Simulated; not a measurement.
Consider InGaAs$_{2}$.

```xyz
16
Lattice="-13.7778 0.0000 -0.0153 0.0000 4.1558 0.0000 1.2446 0.0000 -7.1215" Properties=species:S:1:pos:R:3 pbc="T T T"
Ga   -6.9080    2.0779   -0.0508
Ga   -0.0191    0.0000   -0.0431
In  -13.1323    2.0779   -3.5402
In   -6.2434    0.0000   -3.5326
Ga   -9.9914    0.0000   -1.7544
Ga   -3.1025    2.0779   -1.7467
In   -9.4284    2.0779   -5.3950
In   -2.5395    0.0000   -5.3873
As  -12.0101    2.0779   -5.9278
As   -5.1212    0.0000   -5.9201
As  -12.4280    0.0000   -2.1054
As   -5.5391    2.0779   -2.0977
As   -9.3239    2.0779   -0.5496
As   -2.4350    0.0000   -0.5420
As   -8.8441    0.0000   -3.9175
As   -1.9552    2.0779   -3.9099
```

Space group Cm; started from the ordered alloy on zincblende lattice prototype, which need not be the ambient phase; computed pressure about 2 GPa in this cell.

Computed with DFT, PBE with spin-orbit coupling, plane waves, PAW.

Q: What can the converged valence pseudo-density and electron localisation function tell about the bonding?

A: Ga–As (2.46 Å): the density is about 0.48 e/Å³ at the midpoint; the ELF peaks at about 0.80 between the atoms; localised, covalent bonding.
In–As (2.63 Å): ρ at the midpoint is about 0.41 e/Å³; the ELF peaks at about 0.75 between the atoms; a covalent bond.
Ga–As (2.47 Å): ρ is about 0.48 e/Å³ halfway; the ELF peaks at about 0.80 between the atoms (a shared electron pair).

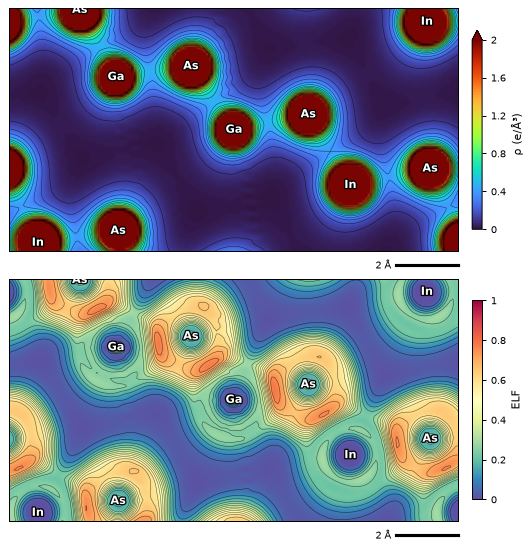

Computed valence pseudo-density and electron localisation function on the (010) plane of the conventional cell, in this order. 

In a PAW calculation such maps are meaningful between the atoms, not at the nuclei.

The run behind this (8 atoms in its input) needed 60 s of wall time on 4 threads of AMD EPYC 9R45 (Zen 5), with a peak memory of 3.5 GiB. Command: `dft run input.yaml --threads 4 --pin off --max-ram 6451MiB --backend cpu --events-out ev --progress --plain --runs-dir out`. The host was shared, and the program was a development build.
